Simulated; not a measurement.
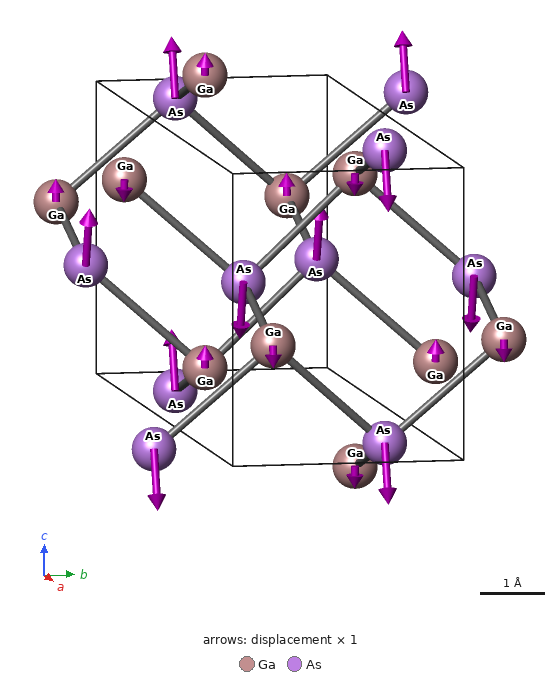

This is a relaxation of a crystal of GaAs (built on the GeS-62 type type). The starting structure is drawn; purple arrows show the displacements (the part carried along by the change of the cell is left out), at their true length.

The picture is a ball-and-stick view of the cell of the calculation, seen slightly off an axis.

All numbers below come from DFT, PBEsol, plane waves, PAW.

Input
```yaml
crystal:
  lattice:
    - [11.06813286, 0.0, 0.0]
    - [0.0, 3.69918887, 0.0]
    - [0.0, 0.0, 4.64369755]
  atoms:
    - { symbol: Ga, position: [0.87224634, 0.25, 0.36689105] }
    - { symbol: Ga, position: [0.12775366, 0.75, 0.63310895] }
    - { symbol: Ga, position: [0.62775366, 0.75, 0.86689105] }
    - { symbol: Ga, position: [0.37224634, 0.25, 0.13310895] }
    - { symbol: As, position: [0.65483072, 0.25, 0.51478817] }
    - { symbol: As, position: [0.34516928, 0.75, 0.48521183] }
    - { symbol: As, position: [0.84516928, 0.75, 0.01478817] }
    - { symbol: As, position: [0.15483072, 0.25, 0.98521183] }
kpoints:
  mp_grid: { grid: [2, 6, 4] }
hamiltonian:
  xc: pbesol
scf:
  occupations: { method: fermi_dirac, width: 0.03 }
relax:
  f_tol: 0.01
  cell: {}
  max_steps: 120
```

Command:
```bash
dft run input.yaml --threads 4 --pin off --max-ram 4608MiB --backend cpu --events-out ev --progress --plain --runs-dir out
```

Which element moves most?

Answer. Arsenic: up to 0.99 Å, against 0.36 Å for gallium.

What did the optimiser do to the structure, and how much energy did it gain?

Answer. The largest moves relative to the cell, 0.99 Å, are those of As5, As6, As7 and As8. As6 goes roughly along +c. By element the largest moves are As 0.99 Å, Ga 0.36 Å. The drawn cell changes as follows: a 11.068 → 10.494 Å (−5.2 %), b 3.699 → 3.591 Å (−2.9 %), c 4.644 → 3.969 Å (−14.5 %); the volume changes by −21.3 %. Near-neighbour distances that change, for instance: Ga1–As8 3.595 → 2.635 Å, Ga1–As7 3.544 → 2.681 Å, Ga1–As7 (another image) 2.487 → 2.672 Å, Ga1–As5 2.502 → 2.620 Å. New near contacts form: Ga1–As7 (3.54 → 2.68 Å), Ga1–As8 (3.59 → 2.64 Å), Ga2–As7 (3.59 → 2.64 Å), Ga2–As8 (3.54 → 2.68 Å). Among the angles between lasting bonds that change: Ga2–As6–Ga4 107.2° → 90.3°, Ga4–As6–Ga4 96.1° → 84.4°, As8–Ga2–As8 96.1° → 84.4°. The space group stays Pnma (No. 62). The energy falls by 2.884 eV per cell of the calculation in 11 accepted moves (14 points after the start). The largest force component goes from 0.42 to 0.0016 eV/Å. The pressure goes from −2.84 to −0.01 GPa. The line search rejected the trial steps at points 10, 12 of the run, counted from 0. The SCF was repeated once at an unchanged geometry on a basis and grid sized afresh for the cell, which shifted the energy by 6.2 meV per cell of the calculation at most. Cost: 98 s on 4 threads of Arm Neoverse V1, with other jobs on the host, peak memory 0.76 GiB.
